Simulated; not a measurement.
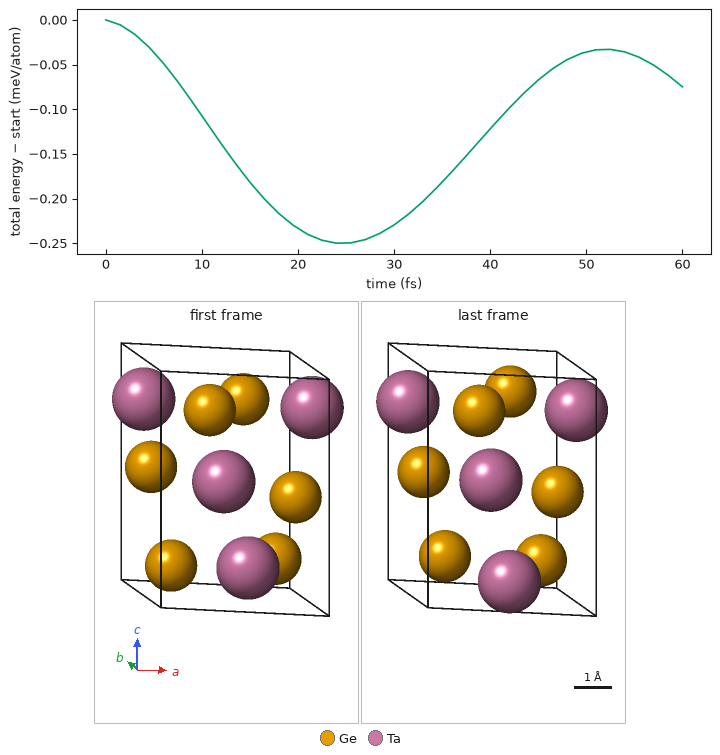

Molecular dynamics of a 9-atom cell of TaGe$_{2}$, 60 fs long. A spheres-only model of the reduced simulation cell, seen slightly off an axis. Lengths and directions refer to the drawn axes.

The calculation used DFT, PAW plane waves, PBE. Set-up: plane-wave cutoff 420 eV; k-point mesh 4 × 4 × 2; Fermi-Dirac smearing 0.05 eV; constant energy (NVE); velocities drawn for 600 K; time step 1.5 fs.

Check the integration.

The total energy stays between −0.25 and 0 meV per atom of its start. A straight-line fit has a slope that amounts to +0.05 meV per atom over 60 fs (under 0.1 % of the mean kinetic energy), and the ripple about it is 0.2 % of the kinetic energy's fluctuation. With a drift under 2 % and a ripple under 7 %, the integration is accurate. The mean temperature in the second half is 1303 K (standard deviation 351 K). It is well above the start because potential energy is released as heat. The potential energy still changes at the end, so equilibrium isn't shown. The potential energy in the second half lies on average 80.9 meV per atom below the first frame.

Limits of the set-up: the k-point mesh may be coarse for a cell with partly filled bands.

Run time: the run behind this (9 atoms in its input) took 5.8 min of wall time on 2 threads (processor not recorded). Command: `dft run input.yaml --threads 2 --pin off --max-ram 2560MiB --backend cpu --events-out ev --progress --plain --runs-dir out`. The program was a development build.
